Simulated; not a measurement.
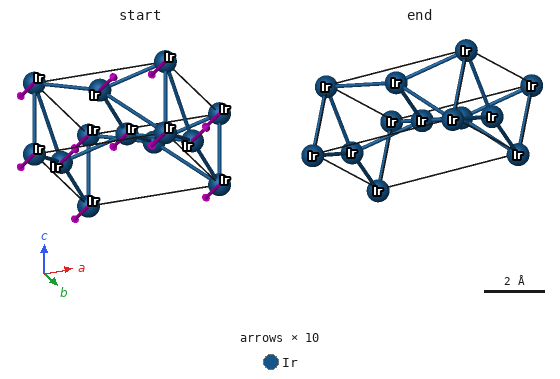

The structure of solid Ir (a generated structure, set up in I4_1/amd) before (left) and after (right) a relaxation, at one scale. The purple arrows give the displacements (the part carried along by the change of the cell is left out), 10 times their true length.

The picture is a ball-and-stick view of the conventional cell (2 times the calculation's cell), seen from a free direction. Lengths and directions refer to the drawn axes.

Phase: beta-Sn type.

The calculation used DFT, r2SCAN, plane waves (500 eV) with PAW, scalar-relativistic. (plane-wave cutoff 500 eV; k-point mesh 14 × 14 × 9; occupations fermi dirac; smearing width 0.05 eV; collinear spin; cell and atoms relaxed; force threshold 0.01 eV/Å; at most 60 steps)

**Summarise the run.**

The largest moves relative to the cell, 0.14 Å, are those of Ir atoms. The volume changes by +4.3 %, with a = b 4.775 → 5.017 Å (+5.1 %), c 2.607 → 2.657 Å (+1.9 %), α 90.0° → 74.6°, β 90.0° → 74.6°, γ 90.0° → 81.5°. Near-neighbour distances that change, for instance: Ir–Ir 3.086 → 2.599 Å, Ir–Ir 2.475 → 2.623 Å, Ir–Ir 2.475 → 2.599 Å, Ir–Ir 2.607 → 2.657 Å. The space group (tolerance 0.01 Å) goes from I4_1/amd (No. 141) to Cmcm (No. 63). The energy falls by 322 meV per atom in 15 accepted moves (17 points after the start). Largest force component: 0.0037 eV/Å at the start, 0.00018 eV/Å at the end. The pressure goes from 22.99 to 0.01 GPa. The SCF was repeated twice at an unchanged geometry on a basis and grid sized afresh for the cell, which shifted the energy by 4.8 meV per atom at most. The program noted that the starting moments weren't kept. The run took of the order of 14 core-minutes on a shared host.
